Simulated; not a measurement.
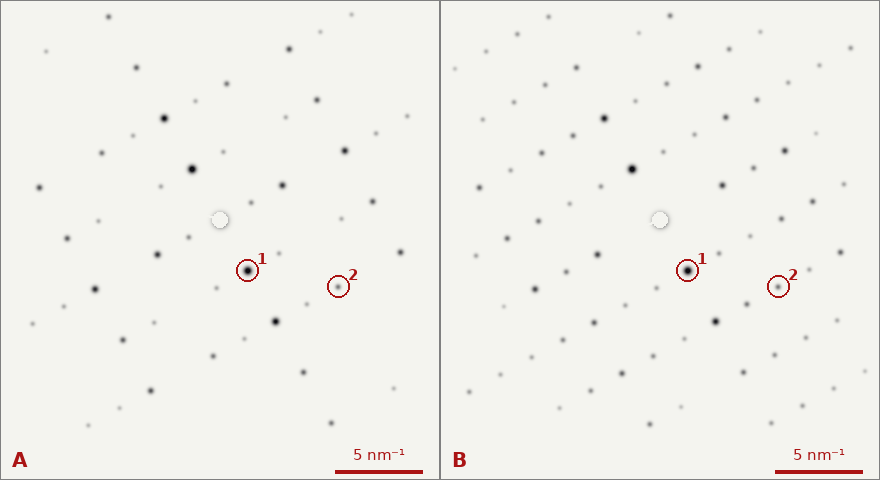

Kinematic electron diffraction patterns (300 kV, B = 0.5 Å², same scale) along [011] of the run's own cell, for the start and the end of one relaxation of Ba2CaTeO6 with DFT, PAW plane waves, r2scan. k mesh 4×4×4. The start is a generated model structure, and the relaxation ends in the nearest stationary point of its symmetry, not necessarily the ground state. Spot 1 is 0 -1 1 and spot 2 is 2 -2 2 in both.

Start structure:

```
CELL_PARAMETERS angstrom
0.06175 4.25494 4.20761
4.26680 0.04657 4.22279
4.28979 4.29311 0.02358
ATOMIC_POSITIONS crystal
Ba 0.22247 0.23831 0.22922
Ba 0.79184 0.76632 0.70418
Ca 0.99342 0.95936 0.03876
Te 0.51245 0.52000 0.47195
O 0.67500 0.28028 0.29722
O 0.27672 0.69260 0.29362
O 0.28403 0.74200 0.73621
O 0.73048 0.26530 0.69551
O 0.24801 0.22894 0.73922
O 0.70611 0.73640 0.29560
```

### Which pattern belongs to the start structure, and which to the relaxed one?

B is the start: its cell gives d(1) = 2.986 Å, d(2) = 1.274 Å and an angle of 31.7°. The spot positions hardly differ, so the intensities decide: those computed from the start structure match B, and A is the relaxed structure.

### Name reflections whose intensity changes strongly on relaxation.

3 2 -2, 3 0 0, 1 -3 3 fade out of sight; 1 0 0 comes into sight; 3 1 -1 goes from 9.9 to 0.81 % of the strongest spot; 4 2 -2 goes from 2.7 to 13 % of the strongest spot; 4 1 -1 goes from 3.5 to 11 % of the strongest spot.

### Summarise the relaxation behind the change.

The cell was held fixed; with the mean shift removed, the atoms moved by up to 0.31 Å relative to the cell; the space group went from P1 (No. 1) to P-1 (No. 2); the free energy fell by 340 meV an atom.

Run time: the run behind this (10 atoms in its input) took 1.8 min on 2 threads (processor not recorded). Command: `dft run input.yaml --threads 2 --pin off --max-ram 2560MiB --backend cpu --events-out ev --progress --plain --runs-dir out`. The program was a development build.
